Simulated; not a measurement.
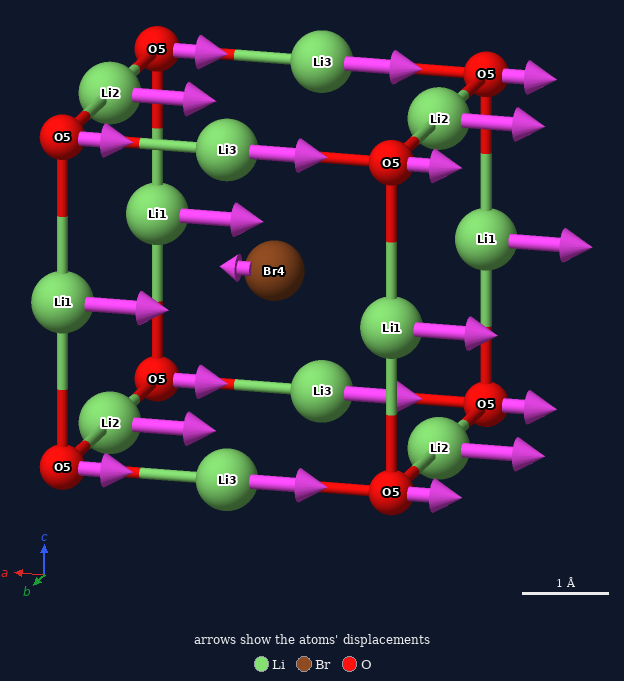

One vibrational mode of a crystal of Li$_{3}$BrO (a generated structure) at the zone centre. The pink arrows are the displacements of the atoms (eigenvector over the root of the mass), of arbitrary overall length and sign. A ball-and-stick model of the cell of the calculation, seen from a free direction. Only the shorter bonds are drawn.

The calculation used an electronic-structure code, DFT PBE, scalar-relativistic, plane waves, PAW. Settings: plane-wave cutoff 420 eV; k-point mesh 6 × 6 × 6; occupations fixed; no spin polarisation.

Frequencies are those without the non-analytic (LO–TO) term.

**What mode is this, and where does it lie in the spectrum?**

This is the T₁u mode (triply degenerate; one member of the set is drawn) at 154 cm⁻¹, the lowest optical level, infrared-active by symmetry. The Li and O sublattices move against the Br sublattice, along a; the kinetic energy is shared as Li 52 %, Br 31 %, O 17 %. Its infrared intensity is 10 (D/Å)²/amu for the set.

Timing: the PBE phonon run behind this took 1.9 min of wall time on one thread of Intel Xeon Platinum 8488C (Sapphire Rapids), with a peak memory of 0.71 GiB. The host was shared, so the time is rough. The program was a development build.
